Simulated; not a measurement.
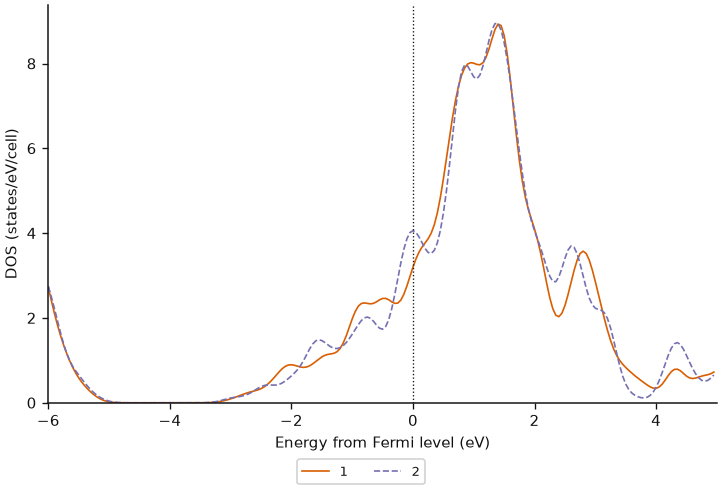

Densities of states of two runs on TiO, space group Fm-3m, 4 atoms in the cell, each from its own Fermi level, built from the levels of each run's k mesh with Gaussians 0.4 eV wide, which blur the band edges.

Base run: DFT with PBE, PAW plane waves, spin-polarised, 6×6×4 k mesh, 420 eV cutoff, Fermi-Dirac smearing of 0.1 eV.

The second run changes kpoints.mp_grid.grid from [6, 6, 4] to [8, 8, 5].

### Which curve is the changed run?

Curve 1. Both runs have no gap on their mesh. The finer mesh has more levels, so its curve is smoother. The free energy falls by 9.6 meV an atom.

On the base run: The structure was built from a prototype or by substitution, so it need not be a known phase. The run started without moments.

Of two timed runs behind this (inputs of 4 atoms), the shorter took 4.9 s of wall time and the longer 7.3 s, on one thread (processor not recorded). The program was a development build.
